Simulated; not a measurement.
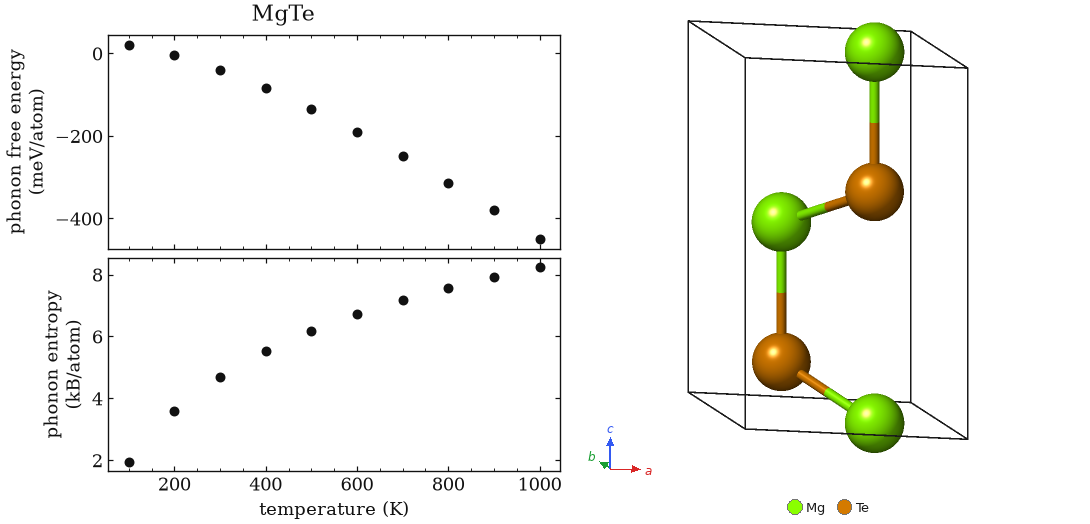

The figure shows the phonon free energy and phonon entropy against temperature for MgTe, space group P6_3mc (No. 186) (cell built by us, not taken from a database). The conventional cell is drawn beside the plot.

Structure:
```yaml
crystal:
  lattice:
    - [4.55927, 0.00000, 0.00000]
    - [-2.27964, 3.94845, 0.00000]
    - [0.00000, 0.00000, 7.41741]
  atoms:
    - { symbol: Mg, position: [0.66667, 0.33333, 0.00090] }
    - { symbol: Mg, position: [0.33333, 0.66667, 0.50090] }
    - { symbol: Te, position: [0.66667, 0.33333, 0.62430] }
    - { symbol: Te, position: [0.33333, 0.66667, 0.12430] }
```

Method: plane-wave density functional theory, PAW datasets, Gaussian smearing 0.05 eV: harmonic lattice thermodynamics at fixed volume from displacements in the supercell given; kB is Boltzmann's constant. Level: PBEsol, no spin polarisation.

- PAW set: soft_2
- wave cutoff: 420 eV
- symmetry use: detected
- k mesh of unit cell: 6×6×4
- supercell: (2, 2, 1)

Q: How does the phonon free energy vary with temperature?

A: It falls from 21 meV/atom at temperature 100 K to −449 meV/atom at 1000 K.

Q: Read off the course of the phonon entropy.

A: It rises from 1.958 kB/atom at temperature 100 K to 8.230 kB/atom at 1000 K.

Q: What does the calculation give for the zero point phonon energy?

A: 28.6 meV/atom.

Timing: the PBEsol phonon run behind this took 1.7 min of wall time on 4 threads of Arm Neoverse V1, with a peak memory of 1.9 GiB. The command was `dft run input.yaml --threads 4 --pin off --max-ram 8192MiB --backend cpu --events-out ev --progress --plain --runs-dir out`. The host was shared, and the program was a development build.
